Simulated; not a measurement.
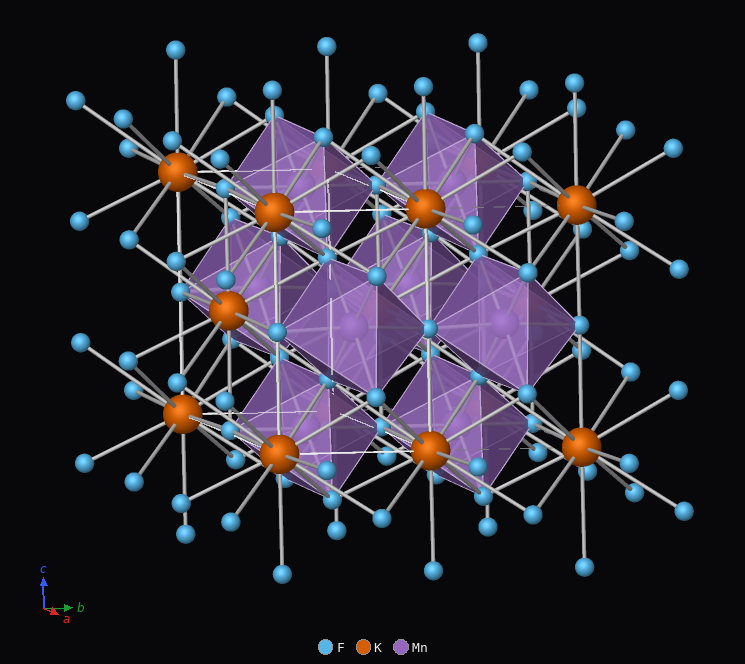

The figure gives a polyhedral picture of the atoms, viewed slightly off an axis. The unit cell (solid box) is repeated to 1×2×1 cells. Some atoms of the next cells are drawn as well.

The cell is given by a = 6.03 Å, b = 4.16 Å, c = 5.98 Å, α = 93.23°, β = 93.00°, γ = 93.86°.

The composition is KMnF$_{3}$.

### What is the coordination of F?

Four K and two Mn in a distorted octahedral arrangement (about 2.8 to 3.1 Å to K, 2.0 to 2.2 Å to Mn).

### What kind of network do the bonds form?

The bonds build a three-dimensional framework.

### Identify the polyhedra and their connectivity.

The polyhedra are MnF6 octahedra; they share corners.

Provenance: a known structure type with the cell strained and the atoms shaken on purpose; not relaxed. It was run through an electronic-structure code as a DFT input.

The run behind this (10 atoms in its input) took 2.1 min of wall time on 2 threads (processor not recorded). The program was a development build.
